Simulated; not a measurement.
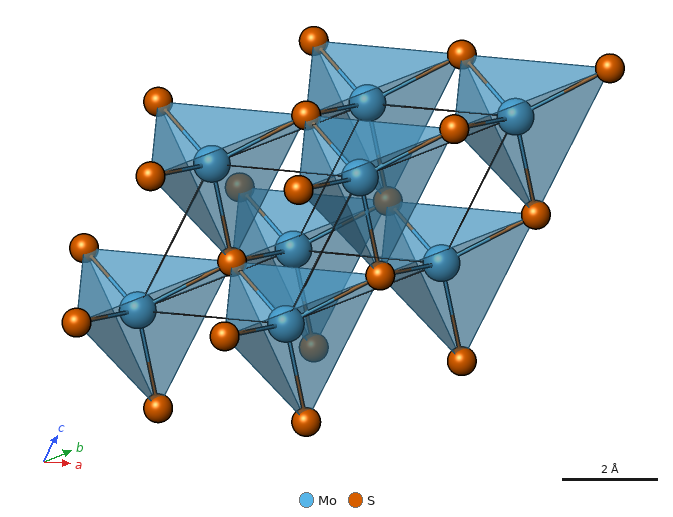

View from a general direction, drawn as a polyhedral model. Thin lines show the simulation cell, with boundary atoms drawn in all their periodic places. Some neighbours outside the box are added.

The program read this input:
```yaml
crystal:
  lattice:
    - [0.0, 2.6688155122, 2.6688155122]
    - [2.6688155122, 0.0, 2.6688155122]
    - [2.6688155122, 2.6688155122, 0.0]
  atoms:
    - { symbol: Mo, position: [0.0, 0.0, 0.0], spin: 3.0 }
    - { symbol: S, position: [0.25, 0.25, 0.25] }
basis:
  ecutwfc: 500
  ecutrho_ratio: 4
kpoints:
  mp_grid: { grid: [12, 12, 12] }
hamiltonian:
  xc: r2scan
scf:
  occupations: { method: gaussian, width: 0.05 }
output:
  forces: true
  stress: true
  eigenvalues: true
  populations: true
magnetization:
  spin_polarized: true
```
Run as:
```sh
dft run input.yaml --threads 2 --pin off --max-ram 2662MiB --backend cpu --events-out ev --progress --plain --runs-dir out
```

The calculation: DFT r2SCAN, scalar-relativistic, plane waves, PAW, with plane waves up to 500 eV, a 12×12×12 k-point grid, Gaussian smearing of 0.05 eV, collinear spins.

Question: What is the band gap, if any?

Answer: No gap: in this calculation bands cross the Fermi level.

Question: State the hydrostatic pressure.

Answer: The computed pressure is 1.5 GPa (compressed: it would expand).

Question: Is the state spin-polarised?

Answer: Yes: the net moment is 1.2 μB and the absolute magnetisation 1.3 μB for the cell drawn.

Its origin is a structure type filled with these elements by a generator (whether the compound takes this form wasn't checked). Earlier steps of the study, as a rule a relaxation of our own, may have changed the cell and positions, so they can lie some per cent off the listed ones. It was run through an electronic-structure code as a DFT input.

The r2SCAN single point behind this (2 atoms in its input) took 18 s of wall time on 2 threads of Arm Neoverse V2, with a peak memory of 0.52 GiB. The host was shared, and the program was a development build.
